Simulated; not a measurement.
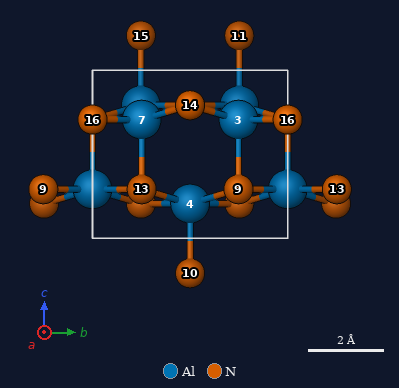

Starting structure of a crystal of AlN (a generated structure, set up in P4_2/nmc) (coarse preliminary run). A ball-and-stick model of the cell of the calculation, seen along the a axis.

Method: DFT PBE, scalar-relativistic, plane waves, PAW.

Input file:
```yaml
crystal:
  lattice:
    - [5.24702129, 0.0, 0.0]
    - [0.0, 5.24702129, 0.0]
    - [0.0, 0.0, 4.51562946]
  atoms:
    - { symbol: Al, position: [0.5, 0.7519741, 0.79270727] }
    - { symbol: Al, position: [0.7480259, 0.0, 0.29270727] }
    - { symbol: Al, position: [0.0, 0.7480259, 0.70729273] }
    - { symbol: Al, position: [0.7519741, 0.5, 0.20729273] }
    - { symbol: Al, position: [0.5, 0.2480259, 0.79270727] }
    - { symbol: Al, position: [0.2519741, 0.0, 0.29270727] }
    - { symbol: Al, position: [0.0, 0.2519741, 0.70729273] }
    - { symbol: Al, position: [0.2480259, 0.5, 0.20729273] }
    - { symbol: "N", position: [0.0, 0.7480259, 0.29270727] }
    - { symbol: "N", position: [0.7519741, 0.5, 0.79270727] }
    - { symbol: "N", position: [0.5, 0.7519741, 0.20729273] }
    - { symbol: "N", position: [0.7480259, 0.0, 0.70729273] }
    - { symbol: "N", position: [0.0, 0.2519741, 0.29270727] }
    - { symbol: "N", position: [0.2480259, 0.5, 0.79270727] }
    - { symbol: "N", position: [0.5, 0.2480259, 0.20729273] }
    - { symbol: "N", position: [0.2519741, 0.0, 0.70729273] }
basis:
  ecutwfc: 420
kpoints:
  mp_grid: { grid: [4, 4, 4] }
hamiltonian:
  xc: pbe
scf:
  occupations: { method: gaussian, width: 0.1 }
  lower_state_search: "off"
output:
  forces: true
  stress: true
  eigenvalues: true
relax:
  adjacent_minimum: "off"
  f_tol: 0.04
  max_steps: 70
  cell: { stress_tol: 0.4 }
```

Launched with:
```bash
dft run input.yaml --threads 1 --pin off --max-ram 2560MiB --backend cpu --events-out ev --progress --plain --runs-dir out
```

### Where does the relaxation end?

The energy falls by 322 meV per atom in 7 accepted moves (9 points after the start). Largest force component: 1.6 eV/Å at the start, 0.0066 eV/Å at the end. The pressure goes from 54.03 to 0.22 GPa. At 2 points the geometry stayed and the basis and grid were re-selected for the new cell (energy shift of 12.4 meV per atom at most each time). The largest moves relative to the cell, 0.17 Å, are those of 16 atoms (Al1, Al2, Al3, Al4 and others). Al8 goes along +c. By element the largest moves are Al 0.17 Å, N 0.17 Å. Cell: a = b 5.247 → 5.753 Å (+9.7 %), c 4.516 → 4.071 Å (−9.8 %). Volume +8.4 %. Among the contacts that change: Al1–N11 2.644 → 2.036 Å, Al1–N10 1.870 → 2.034 Å, Al1–N11 (another image) 1.872 → 2.035 Å, Al1–N12 1.880 → 2.034 Å. New near contacts form: Al1–N11 (2.64 → 2.04 Å), Al2–N12 (2.64 → 2.04 Å), Al3–N9 (2.64 → 2.04 Å), Al4–N10 (2.64 → 2.04 Å). Bond angles that change, for instance: N9–Al3–N10 101.8° → 90.0°, Al1–N12–Al2 101.8° → 90.0°, N10–Al3–N16 168.2° → 180.0°. The space group (tolerance 0.01 Å) goes from P4_2/nmc (No. 137) to Fm-3m (No. 225). The run took 88 s on 1 thread of Arm Neoverse V1, with other jobs on the host, peak memory 0.41 GiB.

Step by step:

```tsv
step	E − E(0), meV/atom	largest force component, eV/Å	pressure, GPa	volume, Å³/atom	note
0	0.00	1.6346	54.03	7.770	
1	-145.18	0.8048	27.84	8.281	
2	-217.13	0.4553	4.14	8.837	
3	-254.57	0.5384	-3.58	8.764	
4	-300.48	0.4249	-1.30	8.456	
5	-309.12	0.0212	-0.27	8.382	
6	-309.25	0.0010	0.05	8.375	
7	-321.60	0.0011	1.75	8.375	same geometry, new basis
8	-322.15	0.0066	0.22	8.423	
9	-322.37	0.0066	0.22	8.423	same geometry, new basis
```

The structure at the end:

```
Al N
1.0
     5.75349    0.00000    0.00000
     0.00000    5.75349    0.00000
     0.00000    0.00000    4.07138
Al N
8 8
Direct
  0.50000 0.75000 0.74996
  0.75000 0.00000 0.24996
  0.00000 0.75000 0.75004
  0.75000 0.50000 0.25004
  0.50000 0.25000 0.74996
  0.25000 0.00000 0.24996
  0.00000 0.25000 0.75004
  0.25000 0.50000 0.25004
  0.00000 0.74997 0.25010
  0.75003 0.50000 0.75010
  0.50000 0.75003 0.24990
  0.74997 0.00000 0.74990
  0.00000 0.25003 0.25010
  0.24997 0.50000 0.75010
  0.50000 0.24997 0.24990
  0.25003 0.00000 0.74990
```

After the run, drawn alike:

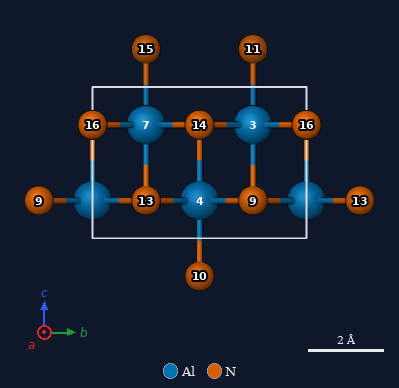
